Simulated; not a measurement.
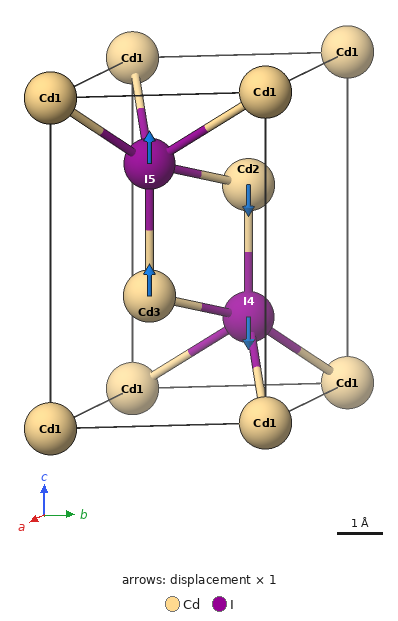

This is a relaxation of crystalline Cd3I2 (built on the A-type sesquioxide_164 type) (coarse preliminary run). The starting structure is drawn; blue arrows show the displacements (the part carried along by the change of the cell is left out), at their true length.

Style: ball-and-stick. Shown: the cell of the calculation, slightly off an axis.

Case: anti-A-type sesquioxide type (P-3m1, No. 164).

Theory: DFT PBE, scalar-relativistic, plane waves, PAW. Settings: plane-wave cutoff 420 eV; k-point mesh 6 × 6 × 2; occupations gaussian; smearing width 0.1 eV; no spin polarisation; cell and atoms relaxed; force threshold 0.04 eV/Å; at most 70 steps.

> What happened in the run?

The energy falls by 437 meV per atom in 15 accepted moves (17 points after the start). The largest force component goes from 0.91 to 0.032 eV/Å. Pressure: 7.77 GPa at the start and −0.27 GPa at the end. At 2 points the geometry stayed and the basis and grid were re-selected for the new cell (energy shift of 20.5 meV per atom at most each time). The largest moves relative to the cell, 0.77 Å, are those of I4 and I5. I5 goes along +c. Largest moves by element: I 0.77 Å, Cd 0.74 Å. The volume changes by +16.6 %, with a = b 4.844 → 4.482 Å (−7.5 %), c 7.536 → 10.257 Å (+36.1 %). Near-neighbour distances that change, for instance: Cd2–I4 3.014 → 4.125 Å, Cd2–I5 2.917 → 3.696 Å, Cd1–I4 3.351 → 3.122 Å. Near contacts open: Cd2–I4 (3.01 → 4.13 Å), Cd3–I5 (3.01 → 4.13 Å). The space group stays P-3m1 (No. 164). The run took 74 s on 1 thread of Intel(R) Xeon(R) 6975P-C (Granite Rapids), on a shared host, peak memory 0.5 GiB.

Limits of the set-up: the k-point mesh may be coarse for a cell with partly filled bands.
